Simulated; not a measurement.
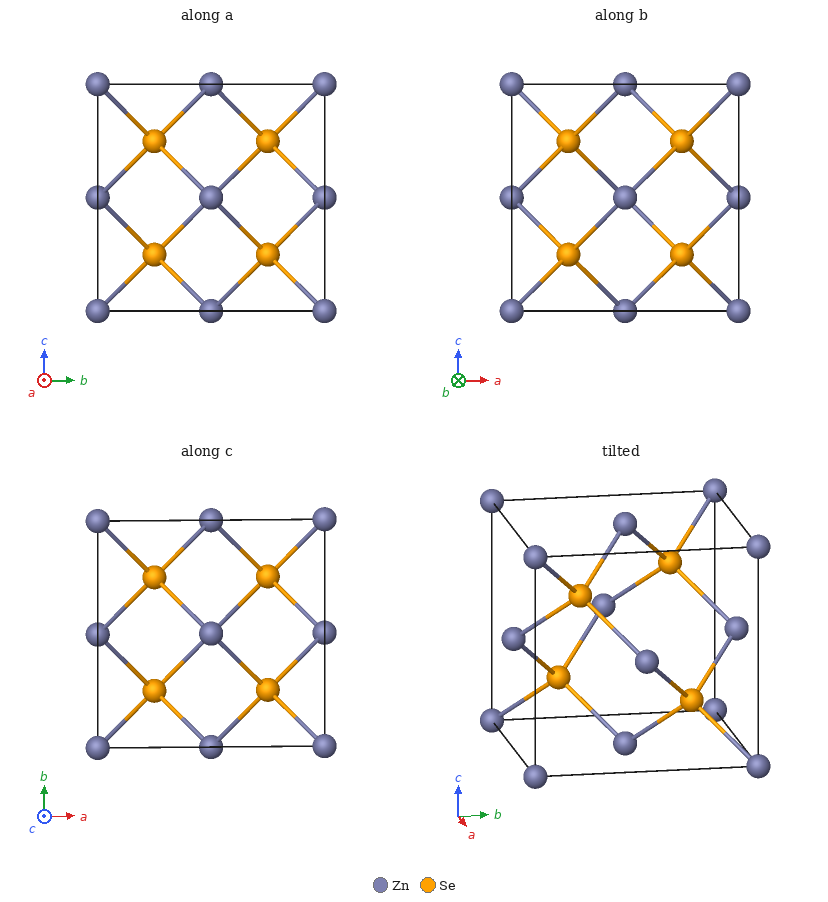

Ball-and-stick drawing of the structure, looking along the a axis, along the b axis, along the c axis and slightly off an axis. One drawn cell (a repeat of the simulation cell) is framed, with atoms on its boundary repeated.

Lattice parameters: a = 5.6649 Å, b = 5.6649 Å, c = 5.6648 Å, α = 90.000°, β = 90.000°, γ = 89.530°.

**Express the structure as a CIF in P1 with every atom of the cell, with free fractional coordinates to two decimals.**

```cif
data_structure
_symmetry_space_group_name_H-M 'P 1'
_symmetry_Int_Tables_number 1
_cell_length_a 5.6649
_cell_length_b 5.6649
_cell_length_c 5.6648
_cell_angle_alpha 90.000
_cell_angle_beta 90.000
_cell_angle_gamma 89.530
_cell_volume 181.78
loop_
_atom_site_label
_atom_site_type_symbol
_atom_site_fract_x
_atom_site_fract_y
_atom_site_fract_z
_atom_site_occupancy
Zn1 Zn 0.00 0.00 0.00 1
Zn2 Zn 0.50 0.50 0.00 1
Se1 Se 0.25 0.25 0.25 1
Se2 Se 0.75 0.75 0.25 1
Zn3 Zn 0.50 0.00 0.50 1
Se3 Se 0.75 0.25 0.75 1
Zn4 Zn 0.00 0.50 0.50 1
Se4 Se 0.25 0.75 0.75 1
```

The structure comes from a structure type filled with these elements by a generator (whether the compound takes this form wasn't checked). The cell was then strained or its atoms displaced on purpose. It was the input of a calculation with the program.

Run time: the r2SCAN single point behind this (2 atoms in its input) took 6 s of wall time on 4 threads (processor not recorded). The program was a development build.
